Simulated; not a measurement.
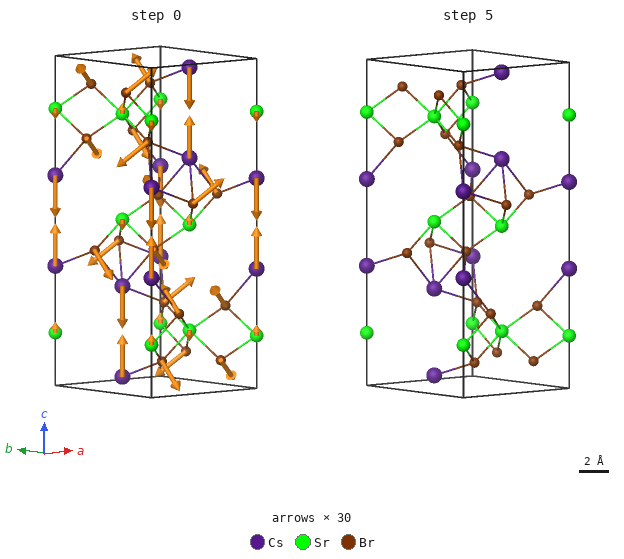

The structure of solid CsSrBr3 (built on the NaNbO3-148 type type) before (left) and after (right) a relaxation, at one scale. The orange arrows give the displacements (the part carried along by the change of the cell is left out), 30 times their true length.

Style: ball-and-stick. Shown: the conventional cell (3 times the calculation's cell), from a free direction. Lengths and directions refer to the drawn axes.

The calculation used an electronic-structure code, DFT, r2SCAN+rVV10, plane waves, PAW. (plane-wave cutoff 500 eV; k-point mesh 4 × 4 × 4; occupations fermi dirac; smearing width 0.03 eV; no spin polarisation; cell and atoms relaxed; force threshold 0.01 eV/Å; at most 120 steps)

Summarise the run.

Answer. The energy falls by 13.1 meV per cell of the calculation in 4 accepted moves (5 points after the start). The largest force component goes from 0.065 to 0.0055 eV/Å. Pressure: 0.27 GPa at the start and −0.01 GPa at the end. The SCF was repeated once at an unchanged geometry on a basis and grid sized afresh for the cell, which shifted the energy by less than 0.05 meV per cell of the calculation at most. The largest moves relative to the cell, 0.10 Å, are those of Cs atoms. By element the largest moves are Cs 0.10 Å, Br 0.09 Å, Sr 0.03 Å. The volume changes by −0.1 %, with a = b 8.044 → 8.087 Å (+0.5 %), c 23.161 → 22.899 Å (−1.1 %). Among the contacts that change: Br–Sr 3.042 → 3.061 Å, Br–Cs 3.637 → 3.654 Å, Br–Cs 3.527 → 3.540 Å, Br–Sr 3.020 → 3.030 Å. Among the angles between lasting bonds that change: Br–Cs–Br 86.1° → 82.3°, Cs–Br–Sr 120.7° → 117.3°, Br–Cs–Br 153.2° → 149.7°. The space group stays R-3 (No. 148). Cost: 2 min on 4 threads of Arm Neoverse V1, with other jobs on the host, peak memory 2.9 GiB.
